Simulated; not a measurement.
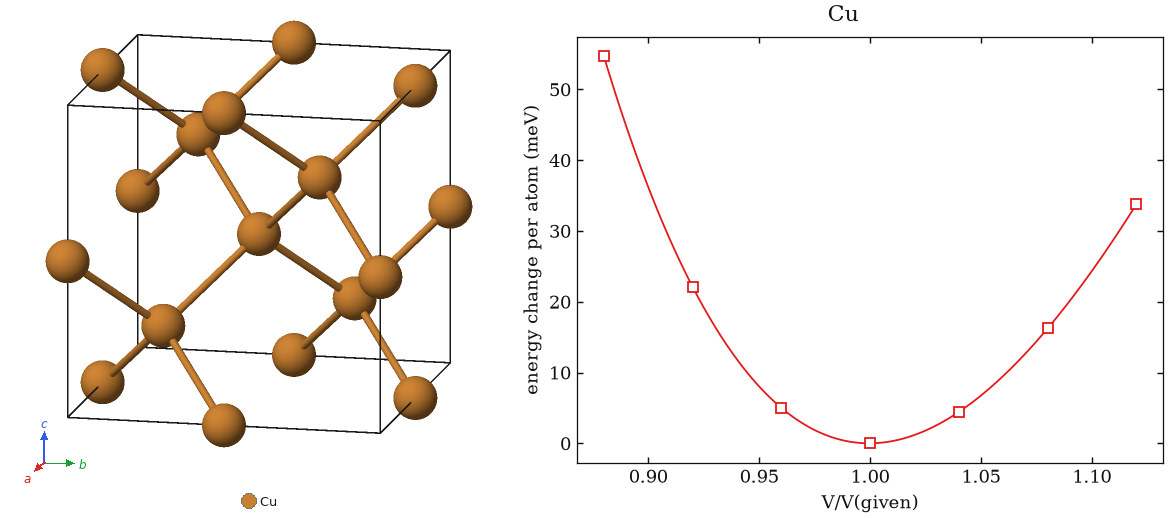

The figure shows the energy change per atom against V/V(given) for Cu, space group Fd-3m (No. 227). The conventional cell is drawn beside the plot.

Structure:
```xyz
2
Lattice="0.0000 2.7091 2.7091 2.7091 0.0000 2.7091 2.7091 2.7091 0.0000" Properties=species:S:1:pos:R:3 pbc="T T T"
Cu    0.6773    0.6773    0.6773
Cu    4.7408    4.7408    4.7408
```

Computed with an electronic-structure code: plane-wave DFT, scalar-relativistic PAW made under PBE with cores redone for the functional, no dispersion; the given relaxed cell is scaled uniformly, energy at zero smearing counts from the unscaled cell, pressure at the given Fermi-Dirac smearing is positive in compression. Level: revPBE, no spin polarisation.

wave cutoff 420 eV; smearing width 0.1 eV; k mesh 11×11×11.

V(given) is 19.88 Å³/atom.

This calculation gives: equilibrium volume 19.87 Å³/atom and bulk modulus 47.4 GPa.

Now the level changes from revPBE to BLYP, each curve being scaled from that level's own relaxed cell. Predict the effect.

The equilibrium volume rises from 19.87 to 20.47 Å³/atom (+3.0 %) and the bulk modulus falls from 47.4 to 43.9 GPa (−7.4 %).

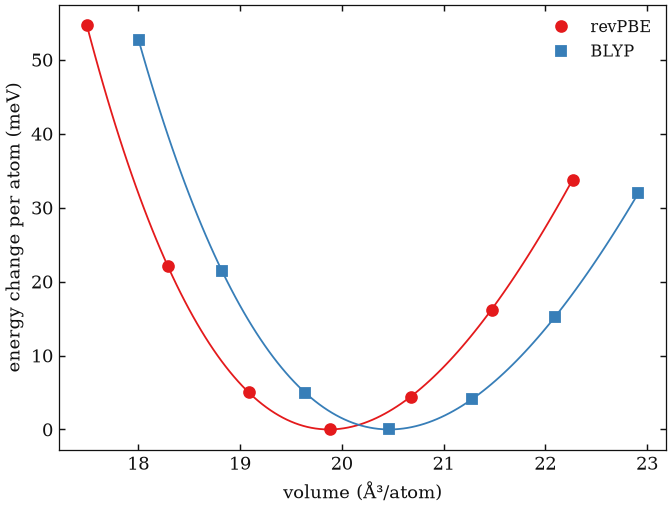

The two results together.

V0 and the bulk modulus come from third-order Birch–Murnaghan fits.

Wall time of the runs with 2 atoms in the input: BLYP equation of state (7 runs), 0.74 to 1.1 s each on 2 threads of AMD EPYC 9R45 (Zen 5); revPBE equation of state (7 runs), 1.4 to 1.8 s each on 2 threads of Arm Neoverse V2. The times give a sense of scale, and aren't a controlled comparison. The hosts were shared, and the program was a development build.
